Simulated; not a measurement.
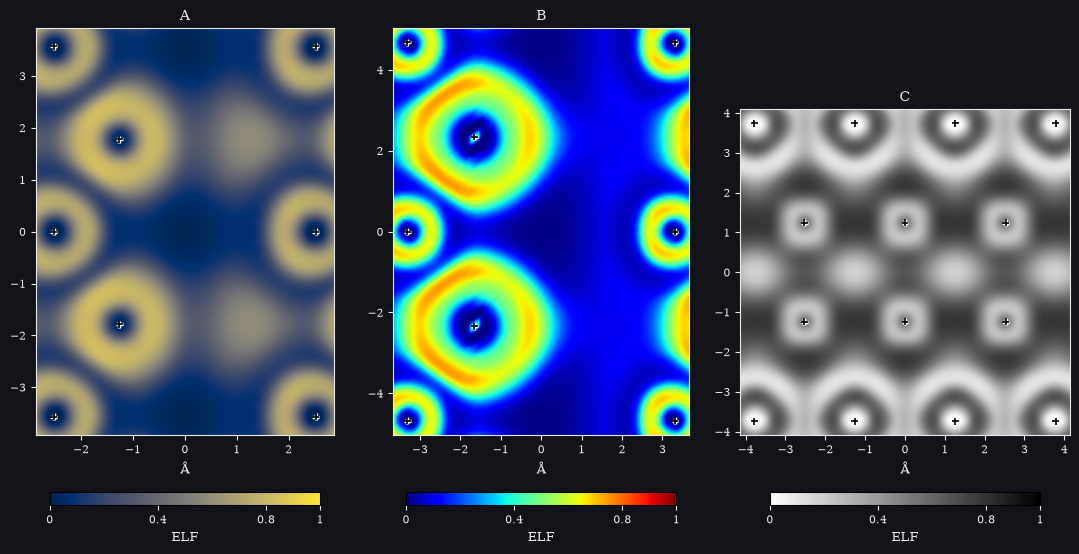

The electron localisation function of 3 systems, each on a plane through atoms (crosses mark nuclei in the plane).

The calculation used Kohn-Sham DFT of a periodic cell, PBE, built-in PAW.

System 1: TaN, the (101) plane of the conventional cell. Space group F-43m; a generated structure, not necessarily the stable one; built by placing these elements on a known structure type; computed pressure about −30 GPa in this cell.

```
Ta N
1.0
     5.04785    0.00000    0.00000
     0.00000    0.00000   -5.04785
     0.00000    5.04785    0.00000
Ta N
4 4
Cartesian
  2.5239 0.0000 -2.5239
  0.0000 2.5239 -2.5239
  0.0000 0.0000 0.0000
  2.5239 2.5239 0.0000
  1.2620 1.2620 -3.7859
  3.7859 3.7859 -3.7859
  3.7859 1.2620 -1.2620
  1.2620 3.7859 -1.2620
```

System 2: TiTe, the (110) plane of the conventional cell. Space group F-43m; a generated structure, not necessarily the stable one; built by placing these elements on a known structure type; computed pressure about −6 GPa in this cell.

```xyz
8
Lattice="6.6212 0.0000 0.0000 0.0000 0.0000 -6.6212 0.0000 6.6212 0.0000" Properties=species:S:1:pos:R:3 pbc="T T T"
Ti    3.3106    0.0000   -3.3106
Ti    0.0000    3.3106   -3.3106
Ti    0.0000    0.0000    0.0000
Ti    3.3106    3.3106    0.0000
Te    1.6553    1.6553   -4.9659
Te    4.9659    4.9659   -4.9659
Te    4.9659    1.6553   -1.6553
Te    1.6553    4.9659   -1.6553
```

System 3: TiSi$_{2}$, the (110) plane of the conventional cell. Space group P6/mmm; a generated structure, not necessarily the stable one; computed pressure about 6 GPa in this cell.

```
CELL_PARAMETERS angstrom
4.31552 0.00000 0.00000
-2.15776 3.73735 0.00000
0.00000 0.00000 2.52640
ATOMIC_POSITIONS crystal
Ti 0.00000 0.00000 0.00000
Si 0.33333 0.66667 0.50000
Si 0.66667 0.33333 0.50000
```

**Match each panel to its system.**

Panel A is system 1, TaN: the plane holds Ta and N. Ta–N (2.19 Å): the ELF peaks at about 0.85 in the valence shell of N, 0.7 Å from its nucleus, and is about 0.25 at the midpoint: no localised pair shows between them. Panel B is system 2, TiTe: the plane holds Ti and Te. Ti–Te (2.87 Å): the ELF peaks at about 0.75 in the valence shell of Te, 1.3 Å from its nucleus, and is about 0.65 at the midpoint. Panel C is system 3, TiSi$_{2}$: the plane holds Ti and Si. Si–Si (2.49 Å): the ELF peaks at about 0.70 between the atoms.

Timing: 3 timed runs behind this (PBE single point; inputs of 2 to 3 atoms) took 1.3 to 2.4 s of wall time each, on one thread of Intel Xeon at 2.3 GHz. Launch command: `dft run input.yaml --threads 1 --pin off --max-ram 3584MiB --backend cpu --events-out ev --progress --plain --runs-dir out`. The hosts were shared, and the program was a development build.
